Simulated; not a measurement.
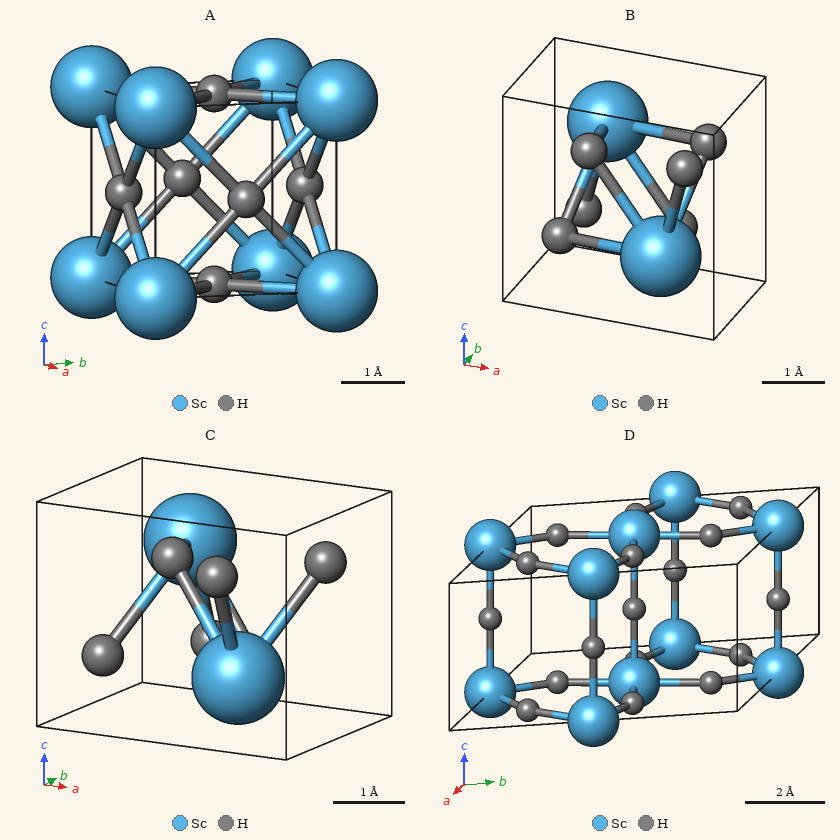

Four structures of ScH3, each relaxed to rest (conventional cells in solid outline, small ones repeated, each panel with its own scale). Method: DFT PBE, scalar-relativistic, plane waves, PAW, without spin polarisation.

**Name the structure in each panel.**

A: Cu₃Au (L1₂) type, Pm-3m; B: 8 atoms a cell on a primitive hexagonal lattice, P6_3/mmc; C: 8 atoms a cell on a primitive hexagonal lattice, P6_3/m; D: 12 atoms a cell on a primitive hexagonal lattice, P6/mmm.

**Which of these is lowest in energy, and how far above it do the others lie?**

C, then B (+100 meV/atom), A (+171 meV/atom) and D (+345 meV/atom), energies at zero smearing.

**Collect the results in a table.**

| panel | structure | E − E(lowest) (meV/atom) | volume (Å³/atom) | gap (eV) |
| --- | --- | --- | --- | --- |
| C | P6_3/m | 0 | 9.1 | 2.43 |
| B | P6_3/mmc | 100 | 7.5 | metal |
| A | Pm-3m | 171 | 7.2 | metal |
| D | P6/mmm | 345 | 16.0 | 2.18 |

Some of these may be structure types tried for this composition rather than known phases, and the most stable form need not be among them. Gaps are taken on the k-mesh or band path of each run.

Wall-clock times: PBE cell relaxation (3 runs, 4 to 12 atoms), 10 to 52 s each; PBE elastic-constant run (8 atoms), 2.7 min. They ran on one thread of various AMD EPYC and Arm Neoverse processors. This isn't a like-for-like benchmark. The hosts were shared, so the times are rough. The program was a development build.
